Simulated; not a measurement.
# Lattice dynamics of (ZnS)3(ZnSe)1 [0001] superlattice, started as wurtzite

Task: relax (ZnS)3(ZnSe)1 [0001] superlattice, started as wurtzite, then find its harmonic phonons.

Program: an electronic-structure code. Level of theory: DFT LDA, scalar-relativistic, plane waves, PAW. Results are calculated unless marked as measured.

The structure was built from a prototype and need not be the compound's stable phase.

## 1. Starting point

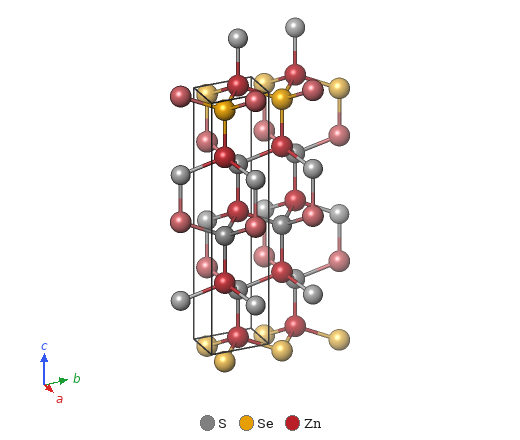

The starting structure, seen slightly off an axis (sulfur grey, selenium orange, zinc red). 1×2×1 cells are drawn. Some periodic images of atoms are drawn too.

## 2. Coarse relaxation

A rough relaxation comes first, because large forces or stress need no tight tolerances yet.

Contents of input.yaml:

```yaml
crystal:
  lattice:
    - [3.865, 0.0, 0.0]
    - [-1.9325, 3.34719, 0.0]
    - [0.0, 0.0, 12.665]
  atoms:
    - { symbol: S, position: [0.333333, 0.666667, 0.1875] }
    - { symbol: S, position: [0.666667, 0.333333, 0.4375] }
    - { symbol: S, position: [0.333333, 0.666667, 0.6875] }
    - { symbol: Se, position: [0.666667, 0.333333, 0.9375] }
    - { symbol: Zn, position: [0.333333, 0.666667, 0.0] }
    - { symbol: Zn, position: [0.666667, 0.333333, 0.25] }
    - { symbol: Zn, position: [0.333333, 0.666667, 0.5] }
    - { symbol: Zn, position: [0.666667, 0.333333, 0.75] }
kpoints:
  mp_grid: { grid: [6, 6, 2] }
hamiltonian:
  xc: lda
scf:
  occupations: { method: gaussian, width: 0.1 }
output:
  forces: true
  stress: true
  eigenvalues: true
relax:
  adjacent_minimum: "off"
  f_tol: 0.05
  max_steps: 80
  cell: { stress_tol: 0.5 }
```

Run with:

```console
> dft run input.yaml --threads 4 --pin off --max-ram 14336MiB --backend cpu --events-out ev --progress --plain --runs-dir out
```

Numbers of over 12 decimals in the logs are rounded to 6 here.

The program printed:

```text
[...]
atoms:
    - { symbol: S, position: [0.333333, 0.666667, 0.192905] }
    - { symbol: S, position: [0.666667, 0.333333, 0.437596] }
    - { symbol: S, position: [0.333333, 0.666667, 0.682431] }
    - { symbol: Se, position: [0.666667, 0.333333, 0.935665] }
    - { symbol: Zn, position: [0.333333, 0.666667, 0.00938839] }
    - { symbol: Zn, position: [0.666667, 0.333333, 0.252647] }
    - { symbol: Zn, position: [0.333333, 0.666667, 0.497485] }
    - { symbol: Zn, position: [0.666667, 0.333333, 0.741882] }
[key lines of the parts left out:]
SCF converged after 5 iterations
Free energy (F): -20983.054874 eV
Fermi energy:    7.762796 eV
P = ⅓ Tr σ = 0.2872 GPa (2.872 kbar)
```

Wall time 7.7 s (4 threads of AMD EPYC 9R14 (Zen 4), shared host); peak memory 0.61 GiB.

The steps of the relaxation:

```csv
step,energy less that of the first step (eV),largest force component (eV/Å),pressure (GPa),volume (Å³)
1,0.0000,0.6574,-4.00,163.85
2,-0.1756,0.3242,-1.67,157.96
3,-0.2057,0.0333,0.29,153.96
4*,-0.2029,0.0336,0.29,153.96
```

Relaxation steps marked * repeat the geometry before them on a plane-wave basis chosen anew for their cell, so energy and pressure can jump there.

Forces are held to the 6 operations that the run works with; a distortion that breaks them can't arise in this run.

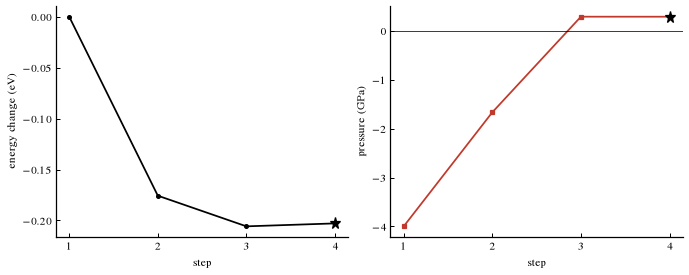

Energy and pressure along the relaxation. Stars mark steps on a basis chosen anew.

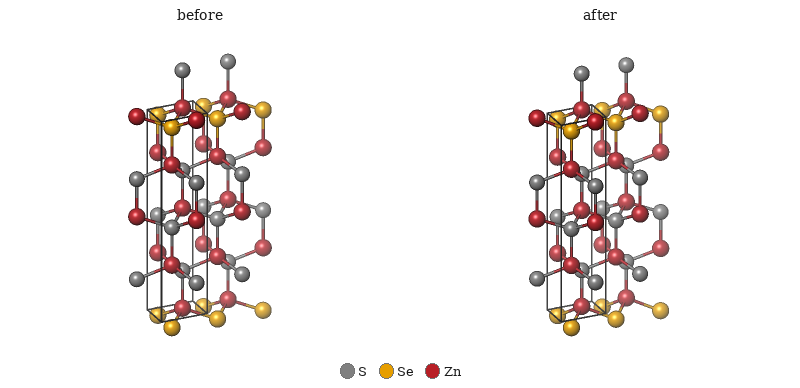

The structure before and after the relaxation, drawn at the same scale.

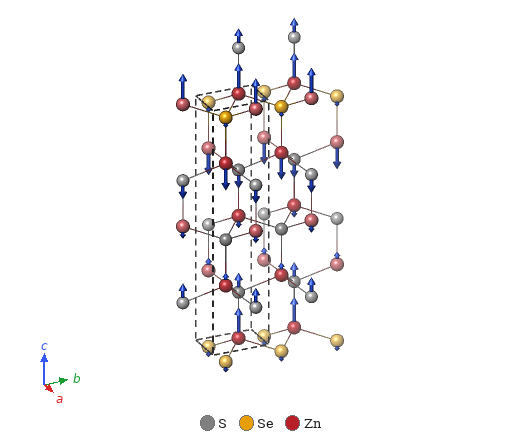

Displacements in the relaxation, exaggerated, measured against the changing cell; the longest in the cell stands for 0.12 Å. 1×2×1 cells are drawn. Some periodic images of atoms are drawn too.

```csv
"conventional cell, symmetrised",before,after,change
a (Å),3.865,3.781,-2.2 %
b (Å),3.865,3.781,-2.2 %
c (Å),12.665,12.433,-1.8 %
volume (Å³/atom),20.48,19.24,-6.0 %
```

The atoms that moved most (Å, as changes of fractional coordinates times the final cell):

```csv
atom,dx,dy,dz,length
Zn5,0.000,0.000,0.117,0.117
Zn8,0.000,0.000,-0.101,0.101
S1,0.000,0.000,0.067,0.067
S3,0.000,0.000,-0.063,0.063
Zn6,0.000,0.000,0.033,0.033
Zn7,0.000,0.000,-0.031,0.031
Se4,0.000,0.000,-0.023,0.023
```

Numbers from this step:

```yaml
pressure: 0.2872 GPa
gap_on_the_k_mesh: 1.633 eV
volume_per_atom: 19.24 Å³
direct_gap_on_mesh: 1.633 eV
```

In this step the volume went from 20.48 to 19.24 Å³/atom.

## 3. Bringing the structure to rest

The cell and atoms are relaxed, since residual forces and stress would shift the frequencies.

Contents of input.yaml:

```yaml
crystal:
  lattice:
    - [3.7813106852, 0.0, 0.0]
    - [-1.8906553426, 3.274711113, 0.0]
    - [0.0, 0.0, 12.4334228649]
  atoms:
    - { symbol: S, position: [0.3333333333, 0.6666666667, 0.192905426] }
    - { symbol: S, position: [0.6666666667, 0.3333333333, 0.4375961247] }
    - { symbol: S, position: [0.3333333333, 0.6666666667, 0.6824306256] }
    - { symbol: Se, position: [0.6666666667, 0.3333333333, 0.935664945] }
    - { symbol: Zn, position: [0.3333333333, 0.6666666667, 0.0093883858] }
    - { symbol: Zn, position: [0.6666666667, 0.3333333333, 0.2526472447] }
    - { symbol: Zn, position: [0.3333333333, 0.6666666667, 0.4974850535] }
    - { symbol: Zn, position: [0.6666666667, 0.3333333333, 0.7418821947] }
kpoints:
  mp_grid: { grid: [9, 9, 2] }
hamiltonian:
  xc: lda
scf:
  occupations: { method: gaussian, width: 0.02 }
output:
  forces: true
  stress: true
  eigenvalues: true
relax:
  adjacent_minimum: "off"
  f_tol: 0.005
  max_steps: 80
  cell: { stress_tol: 0.05 }
```

The program printed:

```text
[...]
Crystal: 8 atoms, lattice volume = 153.959 Å³
Basis set: ecut = 420 eV, 3041 PW (Γ)
Bands: 50, of which v1, the nominal top of the filled ones, is band 41 counted from 1 (40 counted from 0)
Symmetry: 6 space group operations
[...]
k-points: 24 of 162 (time reversal used)
[...]
atoms:
    - { symbol: S, position: [0.333333, 0.666667, 0.192815] }
    - { symbol: S, position: [0.666667, 0.333333, 0.437589] }
    - { symbol: S, position: [0.333333, 0.666667, 0.682493] }
    - { symbol: Se, position: [0.666667, 0.333333, 0.935618] }
    - { symbol: Zn, position: [0.333333, 0.666667, 0.00909204] }
    - { symbol: Zn, position: [0.666667, 0.333333, 0.252789] }
    - { symbol: Zn, position: [0.333333, 0.666667, 0.497663] }
    - { symbol: Zn, position: [0.666667, 0.333333, 0.741942] }
[key lines of the parts left out:]
SCF converged after 6 iterations
Free energy (F): -20983.065596 eV
Fermi energy:    7.702136 eV
P = ⅓ Tr σ = -0.0013 GPa (-0.013 kbar)
```

The job ended after 12 s (4 threads; peak memory 0.62 GiB; 42 s of CPU time).

The steps of the relaxation:

```csv
step,energy less that of the first step (eV),largest force component (eV/Å),pressure (GPa),volume (Å³)
1,0.0000,0.0342,0.27,153.96
2,-0.0003,0.0194,0.10,154.27
3,-0.0003,0.0027,0.00,154.47
4*,-0.0005,0.0026,0.00,154.47
```

Relaxation steps marked * repeat the geometry before them on a plane-wave basis chosen anew for their cell, so energy and pressure can jump there.

The run keeps the 6 symmetry operations that it works with, so distortions that break them were not tested.

```csv
"conventional cell, symmetrised",before,after,change
a (Å),3.781,3.785,+0.1 %
b (Å),3.781,3.785,+0.1 %
c (Å),12.433,12.450,+0.1 %
volume (Å³/atom),19.24,19.31,+0.3 %
```

The relaxed structure:

```cif
data_structure
_symmetry_space_group_name_H-M 'P 1'
_symmetry_Int_Tables_number 1
_cell_length_a 3.7850
_cell_length_b 3.7850
_cell_length_c 12.4502
_cell_angle_alpha 90.000
_cell_angle_beta 90.000
_cell_angle_gamma 120.000
_cell_volume 154.47
loop_
_atom_site_label
_atom_site_type_symbol
_atom_site_fract_x
_atom_site_fract_y
_atom_site_fract_z
_atom_site_occupancy
S1 S 0.33333 0.66667 0.19281 1
S2 S 0.66667 0.33333 0.43759 1
S3 S 0.33333 0.66667 0.68249 1
Se4 Se 0.66667 0.33333 0.93562 1
Zn5 Zn 0.33333 0.66667 0.00909 1
Zn6 Zn 0.66667 0.33333 0.25279 1
Zn7 Zn 0.33333 0.66667 0.49766 1
Zn8 Zn 0.66667 0.33333 0.74194 1
```

This step gave:

```yaml
pressure: -0.001317 GPa
gap_on_the_k_mesh: 1.626 eV
volume_per_atom: 19.31 Å³
direct_gap_on_mesh: 1.626 eV
```

In this step the volume went from 19.24 to 19.31 Å³/atom.

## 4. Tight relaxation

Phonons need a cell at rest on their own settings, so the relaxation is repeated with tight tolerances on forces and stress, using the mesh and the filling of the phonon run that follows.

Contents of input.yaml:

```yaml
crystal:
  lattice:
    - [3.7850298683, 0.0, 0.0]
    - [-1.8925149342, 3.27793202, 0.0]
    - [0.0, 0.0, 12.4501837667]
  atoms:
    - { symbol: S, position: [0.3333333333, 0.6666666667, 0.192814854] }
    - { symbol: S, position: [0.6666666667, 0.3333333333, 0.4375885214] }
    - { symbol: S, position: [0.3333333333, 0.6666666667, 0.6824931139] }
    - { symbol: Se, position: [0.6666666667, 0.3333333333, 0.9356175253] }
    - { symbol: Zn, position: [0.3333333333, 0.6666666667, 0.0090920405] }
    - { symbol: Zn, position: [0.6666666667, 0.3333333333, 0.2527891049] }
    - { symbol: Zn, position: [0.3333333333, 0.6666666667, 0.4976627415] }
    - { symbol: Zn, position: [0.6666666667, 0.3333333333, 0.7419420985] }
kpoints:
  mp_grid: { grid: [9, 9, 2] }
hamiltonian:
  xc: lda
scf:
  occupations: { method: fixed }
output:
  forces: true
  stress: true
  eigenvalues: true
relax:
  adjacent_minimum: "off"
  f_tol: 0.001
  max_steps: 60
  cell: { stress_tol: 0.01 }
```

The program printed:

```text
[...]
Crystal: 8 atoms, lattice volume = 154.470 Å³
Basis set: ecut = 420 eV, 3041 PW (Γ)
Bands: 50, of which v1, the nominal top of the filled ones, is band 41 counted from 1 (40 counted from 0)
Symmetry: 6 space group operations
[...]
k-points: 24 of 162 (time reversal used)
[...]
atoms:
    - { symbol: S, position: [0.333333, 0.666667, 0.192811] }
    - { symbol: S, position: [0.666667, 0.333333, 0.437590] }
    - { symbol: S, position: [0.333333, 0.666667, 0.682496] }
    - { symbol: Se, position: [0.666667, 0.333333, 0.935623] }
    - { symbol: Zn, position: [0.333333, 0.666667, 0.00907108] }
    - { symbol: Zn, position: [0.666667, 0.333333, 0.252788] }
    - { symbol: Zn, position: [0.333333, 0.666667, 0.497667] }
    - { symbol: Zn, position: [0.666667, 0.333333, 0.741954] }
[key lines of the parts left out:]
SCF converged after 4 iterations
Free energy (F): -20983.065597 eV
Fermi energy:    6.888514 eV
P = ⅓ Tr σ = 0.0000 GPa (0.000 kbar)
```

The job ended after 11 s (4 threads; peak memory 0.59 GiB).

Little changed from the start: no atom moved by 0.005 Å and no cell edge by 0.1 %.

Numbers from this step:

```yaml
pressure: 5.33e-6 GPa
gap_on_the_k_mesh: 1.627 eV
direct_gap_on_mesh: 1.627 eV
```

The largest force component left is 0.12 meV/Å and the pressure is 0.000 GPa, within the tolerances set. The cell now holds 19.31 Å³/atom.

[end of part 1 of 2]

[Logs are printed without paths, hosts, clocks, repeated set-up lines and the standing remarks that a program may print on its own settings, such as how far it seeks lower states.]

[Hosts, paths, dates, database ids (printed as entryN), source tags and the programs' standing remarks are cut or masked in the printed files.]
